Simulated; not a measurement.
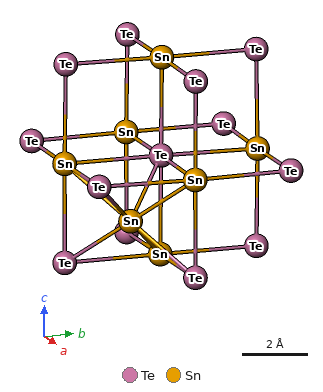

Starting structure of a defect cell of composition Te$_{32}$Sn$_{33}$. Style: ball-and-stick. Shown: the atoms within 5.0 Å of the atom that moves most (axes of the cell of the calculation (origin shifted)), slightly off an axis.

All numbers below come from an electronic-structure code, DFT, PBEsol, PAW, plane waves.

Set-up: plane-wave cutoff 420 eV; k-point mesh 1 × 1 × 1; mesh shifted by (0.25, 0.25, 0.25); collinear spin; atoms relaxed in a fixed cell; force threshold 0.03 eV/Å; at most 80 steps.

```
CELL_PARAMETERS angstrom
12.56900 0.00000 0.00000
0.00000 12.56900 0.00000
0.00000 0.00000 12.56900
ATOMIC_POSITIONS crystal
Te 0.24858 0.99978 0.00044
Te 0.25115 0.00084 0.50305
Te 0.25073 0.49987 0.99916
Te 0.25056 0.49905 0.50119
Te 0.74984 0.99982 0.99846
Te 0.75043 0.99797 0.49932
Te 0.75038 0.49895 0.99935
Te 0.74934 0.49886 0.49916
Te 0.99850 0.25167 0.00322
Te 0.99956 0.25027 0.49929
Te 0.99887 0.74909 0.00132
Te 0.99936 0.75156 0.50130
Te 0.49956 0.24820 0.00055
Te 0.50108 0.24892 0.50170
Te 0.50227 0.74958 0.00188
Te 0.50171 0.74957 0.50122
Te 0.00242 0.00188 0.24999
Te 0.99894 0.00130 0.75074
Te 0.99935 0.49801 0.24728
Te 0.00055 0.49981 0.74893
Te 0.49998 0.99931 0.25057
Te 0.49898 0.99871 0.75181
Te 0.50068 0.50031 0.25004
Te 0.49981 0.50159 0.74766
Te 0.24945 0.24801 0.24949
Te 0.24996 0.25062 0.75312
Te 0.24851 0.74883 0.25058
Te 0.24998 0.74764 0.75012
Te 0.74887 0.24991 0.25139
Te 0.74911 0.24883 0.75143
Te 0.75062 0.74804 0.24958
Te 0.75212 0.75106 0.74896
Sn 0.00133 0.00358 0.99932
Sn 0.00229 0.00105 0.49751
Sn 0.99871 0.50036 0.00080
Sn 0.99856 0.49727 0.50119
Sn 0.49946 0.00144 0.99891
Sn 0.49867 0.00142 0.49770
Sn 0.49841 0.50258 0.99820
Sn 0.49943 0.50033 0.49780
Sn 0.24982 0.25152 0.99724
Sn 0.24901 0.24784 0.50062
Sn 0.25013 0.75186 0.99943
Sn 0.25165 0.75057 0.49798
Sn 0.75255 0.25314 0.00105
Sn 0.74791 0.25082 0.50049
Sn 0.75024 0.75118 0.99994
Sn 0.74986 0.74999 0.49762
Sn 0.24877 0.99871 0.24730
Sn 0.25212 0.00050 0.75071
Sn 0.25042 0.49714 0.25095
Sn 0.24973 0.50148 0.74995
Sn 0.75396 0.99908 0.24959
Sn 0.74832 0.00054 0.74688
Sn 0.74937 0.50047 0.24967
Sn 0.74926 0.50161 0.75146
Sn 0.99996 0.25104 0.25283
Sn 0.99781 0.25199 0.74847
Sn 0.99997 0.75083 0.25062
Sn 0.99929 0.75031 0.75111
Sn 0.49903 0.24838 0.24855
Sn 0.50066 0.24840 0.74967
Sn 0.50226 0.74988 0.24955
Sn 0.50025 0.75133 0.75110
Sn 0.37574 0.37515 0.37408
```

> What does the optimiser find from here?

The atom that moves furthest is Te4 (0.36 Å along [−1 1 1]). By element the largest moves are Te 0.36 Å, Sn 0.34 Å. The cell doesn't change. Near-neighbour distances that change, for instance: Te23–Sn40 3.114 → 3.502 Å, Te23–Sn51 3.146 → 3.527 Å, Te4–Sn40 3.128 → 3.502 Å, Te4–Sn42 3.158 → 3.527 Å. Bond angles that change, for instance: Sn44–Te4–Sn52 90.2° → 98.4°, Sn36–Te4–Sn52 89.8° → 95.4°, Sn52–Te4–Sn65 126.3° → 121.0°. Over 13 geometry steps the energy falls by 2.846 eV per cell of the calculation. Largest force component: 1.7 eV/Å at the start, 0.0076 eV/Å at the end.

The end point in the same view:

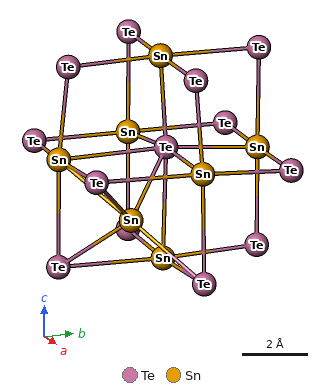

Time and hardware: the PBEsol relaxation behind this (65 atoms in its input) took 20 s (wall time) on one NVIDIA GB200 GPU, with 8 threads of Arm Neoverse V2. Launch command: `dft run in.yaml --threads 8 --pin off --max-ram 118750MiB --runs-dir r --events-out ev --progress --plain --backend cuda --devices 0, --max-vram 170GiB`. The host was shared, and the program was a development build.
